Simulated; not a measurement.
System: chalcopyrite-type CdSiAs2, space group I-42d, 8 atoms in the primitive cell, relaxed with r2SCAN; a = 5.916 Å, c = 10.947 Å (tetragonal axes). Starting point: PBE, built-in PAW set, no spin polarisation, no spin-orbit coupling, 4×4×4 k mesh, 420 eV cutoff, fixed occupations. Many-body step: G0W0 with empty bands 571, screening cutoff 120 eV and frequency treatment contour deformation.

In PBE the smallest gap over these k points is 0.61 eV, with direct gaps of 0.61 eV at Γ, 1.72 eV at X and 2.53 eV at Z.

### What does G0W0 give?

Over the k points that were corrected, the smallest gap goes from 0.61 eV in PBE (direct at Γ) to 1.26 eV in G0W0 (direct at Γ), a change of +0.65 eV (+107 %). Counted from the valence top, the lowest empty level moves by +0.65 eV at Γ, +0.54 eV at X and +0.39 eV at Z; over the 9 points that were corrected the shifts run from +0.39 to +0.65 eV: a spread of 0.26 eV on a mean of 0.50 eV, so one scissor shift doesn't describe this level. Only two empty levels a point were corrected, so a higher one could drop under them. The quasiparticle weight (renormalisation factor) lies between 0.74 and 0.76 for the top filled and first empty levels.

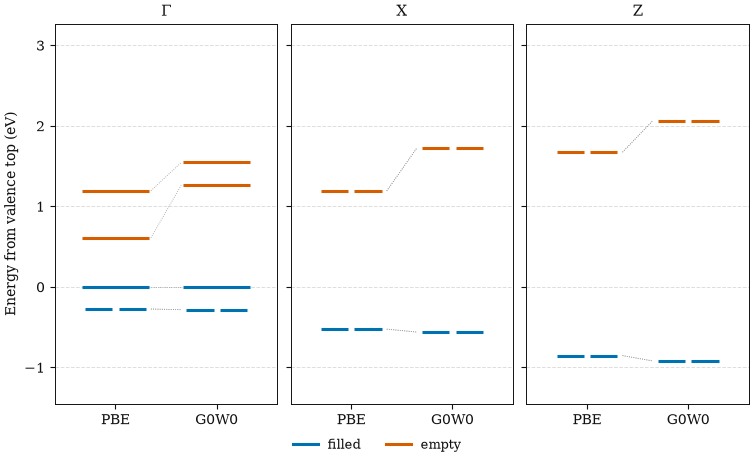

Levels at Γ, X and Z in PBE and in G0W0, each set counted from its own valence top. Degenerate partners of corrected states are drawn at the same energy. In reduced coordinates of the cell that was run, X is (0, 0, 0.5) and Z is (0.5, 0.5, −0.5).

| k point | PBE direct gap (eV) | G0W0 direct gap (eV) |
| --- | --- | --- |
| Γ | 0.61 | 1.26 |
| X | 1.72 | 2.29 |
| Z | 2.53 | 2.98 |

The filled d shell of Cd makes such GW gaps lie low. The GW screening of so narrow a gap isn't settled on this k mesh. Spin-orbit coupling is left out, which matters for As. The k mesh is thin for GW. Bands, cutoffs and mesh are finite, so these values aren't at the basis limit.
